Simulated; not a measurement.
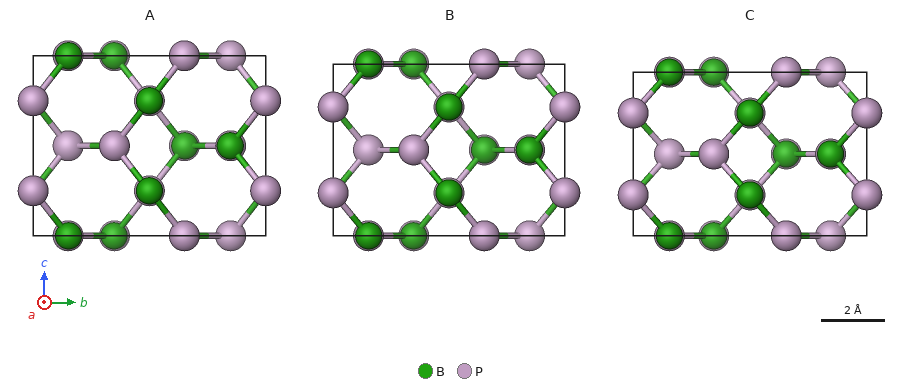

3 geometries from one relaxation of a crystal of BP (a generated structure, set up in Ibam) (coarse preliminary run), in shuffled order. A ball-and-stick model of the conventional cell (2 times the calculation's cell), seen along the a axis. Lengths and directions refer to the drawn axes.

These are results of an electronic-structure code, DFT PBE, scalar-relativistic, plane waves, PAW, not measurements. (plane-wave cutoff 420 eV; k-point mesh 4 × 4 × 4; occupations gaussian; smearing width 0.1 eV; no spin polarisation; cell and atoms relaxed; force threshold 0.04 eV/Å; at most 70 steps)

Order the frames from highest to lowest energy.

Answer. C, B, A. They are steps 0, 1, 8, at +2.256 eV per cell of the calculation, +0.661 eV per cell of the calculation relative to the last. The energy falls by 2.256 eV per cell of the calculation in 5 accepted moves (8 points after the start). Largest force component: 0.37 eV/Å at the start, 0.0072 eV/Å at the end. The pressure goes from 27.90 to 0.01 GPa. The line search rejected the trial step at point 4 of the run, counted from 0. At 2 points the geometry stayed and the basis and grid were re-selected for the new cell (energy shift of 40.8 meV per cell of the calculation at most each time). The largest moves relative to the cell, 0.036 Å, are those of P atoms. Largest moves by element: P 0.036 Å, B 0.023 Å. The volume changes by +15.3 %, with a 6.472 → 6.819 Å (+5.4 %), b 7.532 → 7.493 Å (−0.5 %), c 5.275 → 5.803 Å (+10.0 %). Among the contacts that change: B–P 1.890 → 1.988 Å, B–P 1.964 → 2.053 Å, B–P 1.886 → 1.971 Å. Bond angles that change, for instance: P–B–P 103.5° → 110.3°, B–P–B 103.5° → 109.5°, P–B–P 91.3° → 85.2°. The space group stays Ibam (No. 72).

Run time: the PBE cell relaxation behind this (12 atoms in its input) needed 63 s of wall time on one thread of Arm Neoverse V1, with a peak memory of 0.41 GiB. The command was `dft run input.yaml --threads 1 --pin off --max-ram 2560MiB --backend cpu --events-out ev --progress --plain --runs-dir out`. The host was shared, and the program was a development build.
